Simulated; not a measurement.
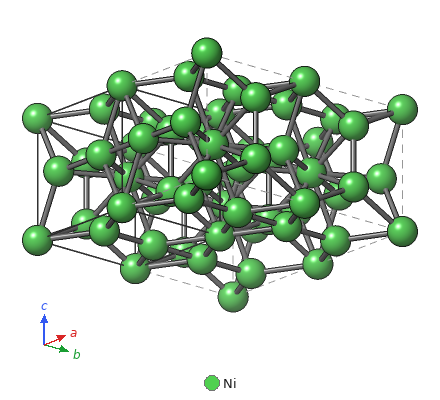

Ni (Pm-3n, No. 223): coordinates from a relaxation with the program, DFT, RPBE, plane waves (420 eV) with PAW, scalar-relativistic; the starting structure was generated, so it need not be a known form of this composition.

```cif
data_structure
_symmetry_space_group_name_H-M 'Pm-3n'
_symmetry_Int_Tables_number 223
_cell_length_a 4.5054
_cell_length_b 4.5054
_cell_length_c 4.5054
_cell_angle_alpha 90.000
_cell_angle_beta 90.000
_cell_angle_gamma 90.000
_cell_volume 91.45
loop_
_atom_site_label
_atom_site_type_symbol
_atom_site_symmetry_multiplicity
_atom_site_Wyckoff_symbol
_atom_site_fract_x
_atom_site_fract_y
_atom_site_fract_z
_atom_site_occupancy
Ni1 Ni 2 a 0.00000 0.00000 0.00000 1
Ni2 Ni 6 c 0.25000 0.00000 0.50000 1
```

What will a dark-field STEM-like image along [211] show? Simulated incoherent Z contrast: every atom adds Z^1.6 spread by a probe of 0.53 Å full width; channelling and multiple scattering are left out. The probe carries 25 % of its weight in a tail 2.5 times as wide. The display is stretched by a gamma of 0.8; percentages refer to the linear signal. Shot noise was added.

Answer. The columns repeat on a rectangular net of 2.60 × 3.19 Å (plane group p2mg). The brightest columns hold 2 Ni per repeat; in falling brightness follow 1 Ni (about 50 %). Brightness is counted from the darkest point of the image. The closest visible columns (Ni and Ni) are 0.80 Å apart in projection. Along the beam the structure repeats every 11.04 Å (by the cell; the image doesn't show it).

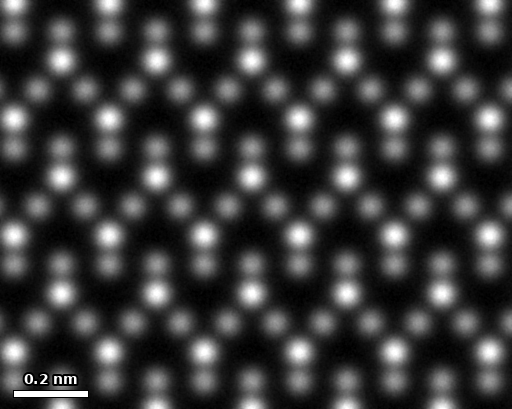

The simulated image.

Time and hardware: the RPBE relaxation behind this (8 atoms in its input) took 11 s of wall time on 4 threads of Arm Neoverse V1, with a peak memory of 0.54 GiB. Launch command: `dft run input.yaml --threads 4 --pin off --max-ram 8192MiB --backend cpu --events-out ev --progress --plain --runs-dir out`. The host was shared, so the time is rough. The program was a development build.
